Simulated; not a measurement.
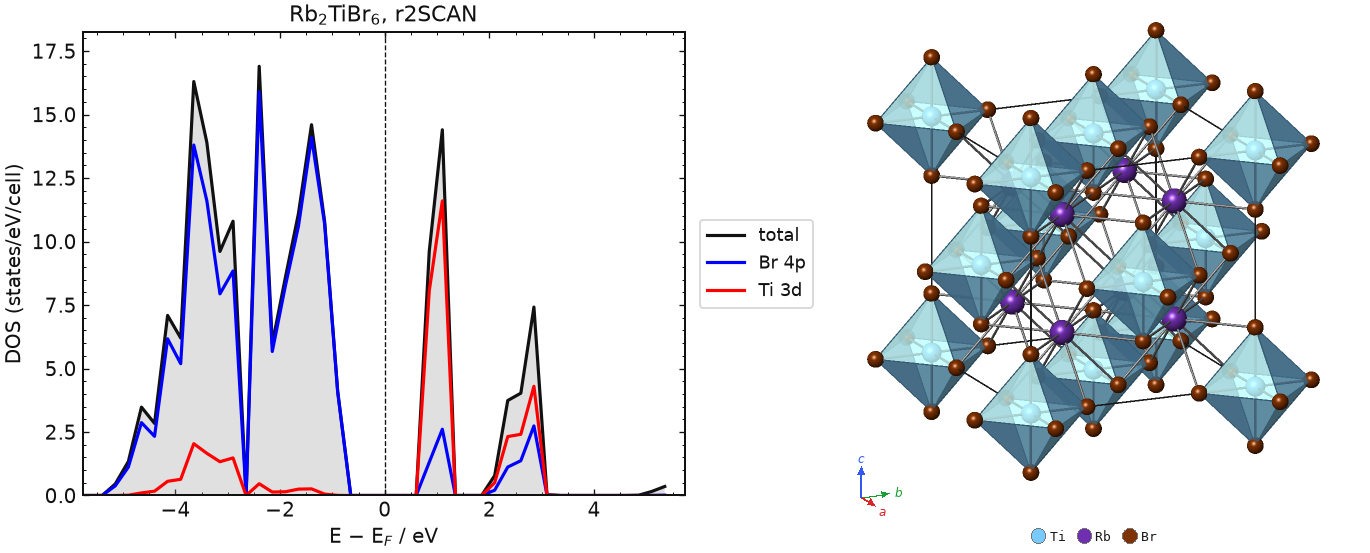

Density of states of Rb2TiBr6, space group Fm-3m, 9 atoms in the cell, beside the structure. DFT with r2SCAN, PAW plane waves, no spin polarisation, 5×5×5 k mesh, 500 eV cutoff, Gaussian smearing of 0.021 eV. Energies are counted from the Fermi level. The partial curves are projected on Löwdin-orthogonalised atomic shells.

There is a gap; over the k points computed it is 1.55 eV. By projected weight, the top eV of the valence band is Br 4p almost alone; the bottom eV of the conduction band is Ti 3d (85 %) and Br 4p (15 %). The gap is of charge-transfer type, from anion p to metal d states. The upper group of valence states starts about 4.4 eV under the valence-band top (which lies at −0.8 eV on this axis), with a gap beneath it; it holds about 36 electrons a cell. Over the range shown, the centre of the Ti 3d weight lies 0.4 eV above the Fermi level, and about 25 % of the shell is filled.

The structure was built from a prototype or by substitution, so it need not be a known phase. The atoms aren't at rest in this cell (largest force 0.4 eV/Å), so the relaxed material can differ.

Run time: the run behind this (9 atoms in its input) took 1.7 min of wall time on one thread (processor not recorded). The program was a development build.
